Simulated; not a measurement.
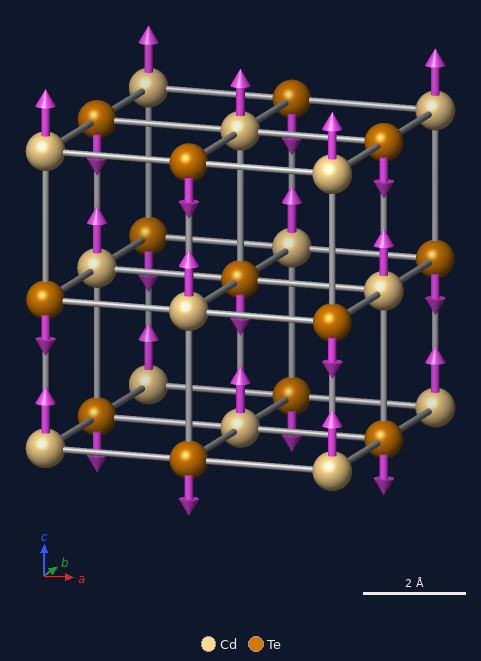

The lowest optical mode of a crystal of CdTe (a generated structure) at a fixed volume, space group Fm-3m (No. 225), at the zone centre. The pink arrows give the relative displacements of the atoms. The picture is a ball-and-stick view of the conventional cell (4 times the calculation's cell), seen slightly off an axis. Lengths and directions refer to the drawn axes.

Computed with an electronic-structure code, DFT LDA, scalar-relativistic, plane waves, PAW.

Input file:
```yaml
crystal:
  lattice:
    - [0.0, 2.9872, 2.9872]
    - [2.9872, 0.0, 2.9872]
    - [2.9872, 2.9872, 0.0]
  atoms:
    - { symbol: Cd, position: [0.0, 0.0, 0.0] }
    - { symbol: Te, position: [0.5, 0.5, 0.5] }
basis:
  ecutwfc: 420
kpoints:
  mp_grid: { grid: [12, 12, 12] }
hamiltonian:
  xc: lda
scf:
  occupations: { method: fermi_dirac, width: 0.15 }
output:
  eigenvalues: true
phonons:
  method: dfpt
  eigenvectors: true
```

Launched with:
```bash
dft run input.yaml --threads 1 --pin off --max-ram 2560MiB --backend cpu --events-out ev --progress --plain --runs-dir out
```

The frequencies depend somewhat on the k-mesh and the smearing.

> Is this crystal at a minimum with respect to the drawn distortion?

Yes: this softest mode has a real frequency, and so have all others here. That speaks for this wave vector alone: the rest of the zone isn't judged here. This is the T₁u mode (triply degenerate; one member of the set is drawn) at 84 cm⁻¹, the only optical level, infrared-active by symmetry. The Cd sublattice moves against the Te sublattice, along c; it stretches short Cd–Te bonds (2.99 Å); the kinetic energy is shared as Cd 53 %, Te 47 %. In this calculation the crystal has no gap, so free carriers would screen its infrared response.

Run time: the LDA phonon run behind this took 2 min (wall time) on one thread of Intel Xeon at 2.5 GHz (Skylake/Cascade Lake), with a peak memory of 0.79 GiB. The host was shared, so the time is rough. The program was a development build.
